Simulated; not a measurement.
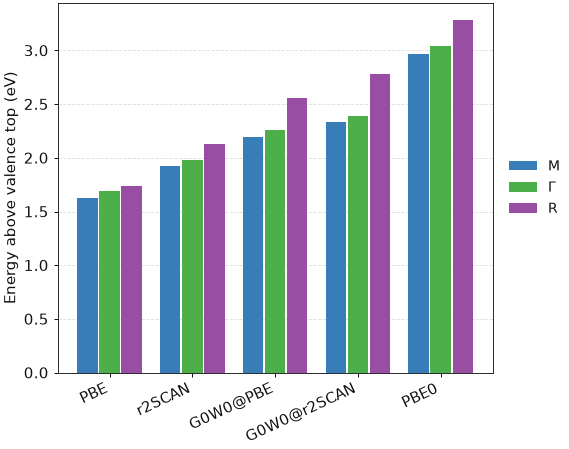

Lowest conduction level at each named k point, counted from the valence-band top at Γ, by several methods on one cell of AlGaP$_{2}$ (ordered alloy on zincblende lattice), space group P-4m2, 4 atoms in the cell, relaxed with r2SCAN; a = 3.868 Å, c = 5.459 Å (tetragonal axes). All runs are without spin-orbit coupling and carry no moments. In some of the methods the smallest gap lies off these points.

> Does G0W0@PBE shift these levels rigidly from PBE?

The shifts are +0.56 eV at M, +0.57 eV at Γ and +0.82 eV at R: a spread of 0.26 eV on a mean of 0.65 eV, so one shift doesn't describe them.

> How do the methods rank at M?

From low to high: PBE 1.63, r2SCAN 1.92, G0W0@PBE 2.19, G0W0@r2SCAN 2.33, PBE0 2.97 eV.

| method | program | M (eV) | Γ (eV) | R (eV) |
| --- | --- | --- | --- | --- |
| PBE | unnamed code | 1.63 | 1.69 | 1.74 |
| r2SCAN | unnamed code | 1.92 | 1.98 | 2.13 |
| G0W0@PBE | unnamed code | 2.19 | 2.26 | 2.56 |
| G0W0@r2SCAN | unnamed code | 2.33 | 2.39 | 2.78 |
| PBE0 | unnamed code | 2.97 | 3.04 | 3.28 |

Settings. PBE: built-in PAW set, 6×6×6 k mesh, 420 eV cutoff, Fermi-Dirac smearing of 0.02 eV. r2SCAN: built-in PAW set, 6×6×6 k mesh, 500 eV cutoff, fixed occupations. G0W0@PBE: PBE, built-in PAW set, 4×4×4 k mesh, 420 eV cutoff, fixed occupations, G0W0 with empty bands 243, screening cutoff 120 eV and frequency treatment contour deformation. G0W0@r2SCAN: r2SCAN, built-in PAW set, 4×4×4 k mesh, 500 eV cutoff, fixed occupations, G0W0 with empty bands 185, screening cutoff 100 eV and frequency treatment contour deformation. PBE0: built-in PAW set, 4×4×4 k mesh, 420 eV cutoff, fixed occupations.

These are five of the 8 methods that were run on this cell. The cell was built by a generator and needn't be a form met in nature. r2SCAN, G0W0@r2SCAN and PBE0: the PAW data sets were made with another functional. LDA, GGA and most meta-GGA functionals understate gaps. G0W0@PBE and G0W0@r2SCAN: the filled d shell of Ga makes such GW gaps lie low. G0W0@PBE and G0W0@r2SCAN: the k mesh is thin for GW. PBE0: the k mesh is thin for exact exchange. Over all k points computed the smallest gap is 1.89 eV in r2SCAN, from the valence top at Γ to the conduction bottom at a point off the named ones. The GW runs differ in bands or cutoffs. The GW values are at finite bands, cutoffs and mesh, short of the basis limit.

Time and hardware: 5 timed runs behind this (inputs of 4 atoms) took 8.2 s to 2.3 min of wall time each (median 19 s), on 2 threads of AMD EPYC 7R13 (Zen 3), where recorded, plus one NVIDIA H100 GPU for one of the runs. Of these: PBE band structure, 8.2 s on 2 threads; r2SCAN single point, 11 s on 2 threads; PBE0 single point, 67 s on 2 threads. Launch command of the longest: `dft run input.yaml --threads 2 --pin off --max-ram 2211MiB --backend cpu --events-out ev --progress --plain --runs-dir out`. This isn't a like-for-like benchmark. Some hosts were shared with other jobs. The program was a development build.
